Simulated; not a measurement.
System: Ru, space group Fd-3m (No. 227).

Starting cell:
```cif
data_structure
_symmetry_space_group_name_H-M 'P 1'
_symmetry_Int_Tables_number 1
_cell_length_a 3.8285
_cell_length_b 3.8285
_cell_length_c 3.8285
_cell_angle_alpha 60.000
_cell_angle_beta 60.000
_cell_angle_gamma 60.000
_cell_volume 39.68
loop_
_atom_site_label
_atom_site_type_symbol
_atom_site_fract_x
_atom_site_fract_y
_atom_site_fract_z
_atom_site_occupancy
Ru1 Ru 0.12500 0.12500 0.12500 1
Ru2 Ru 0.87500 0.87500 0.87500 1
```

One of the inputs:
```
crystal:
  lattice:
    - [0.0, 2.6705532013, 2.6705532013]
    - [2.6705532013, 0.0, 2.6705532013]
    - [2.6705532013, 2.6705532013, 0.0]
  atoms:
    - { symbol: Ru, position: [0.125, 0.125, 0.125] }
    - { symbol: Ru, position: [0.875, 0.875, 0.875] }
hamiltonian:
  xc: r2scan
  pseudopotentials:
    kind: paw
    paw:
      Ru: "pseudopotentials/Ru.paw"
basis:
  ecutwfc: 500
  fft_grid_basis: typed
kpoints:
  mp_grid: { grid: [11, 11, 11], shift: [0, 0, 0] }
magnetization:
  spin_polarized: false
scf:
  occupations: { method: fermi_dirac, width: 0.1 }
  lower_state_search: "off"
output:
  stress: true
```

Command:
```bash
dft run input.yaml --threads 1 --pin off --max-ram 3584MiB --backend cpu --events-out ev --progress --plain --runs-dir out
```

Calculation: plane-wave DFT, scalar-relativistic PAW made under PBE with cores redone for the functional, no dispersion; the given relaxed cell is scaled uniformly, energy at zero smearing counts from the unscaled cell, pressure at the given Fermi-Dirac smearing is positive in compression. Level: r2SCAN, no spin polarisation.

- wave cutoff: 500 eV
- smearing width: 0.1 eV
- k mesh: 11×11×11

V(given) is 19.84 Å³/atom.

Describe the result: the energy change per atom against V/V(given). The V/V(given) takes the values 0.88, 0.92, 0.96, 1.00, 1.04, 1.08, 1.12.

A third-order Birch–Murnaghan fit gives V0 = 19.83 Å³/atom, B0 = 178 GPa and B′ = 4.7. The energy change per atom is 201 meV at V/V(given) 0.88 and 129 meV at 1.12; the lowest computed point is at V/V(given) 1.00 (0 meV).

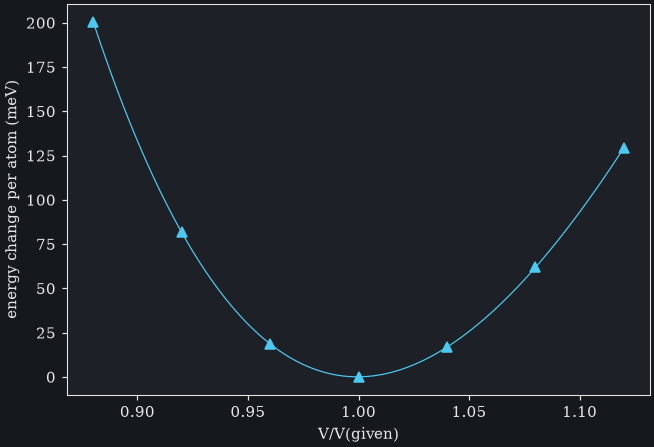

Run times: 7 timed runs behind this (r2SCAN equation of state; inputs of 2 atoms) needed 5.4 to 13 s of wall time each (median 7.4 s), on one thread of Intel Xeon Platinum 8259CL (Skylake/Cascade Lake). The hosts were shared with other jobs. The program was a development build.
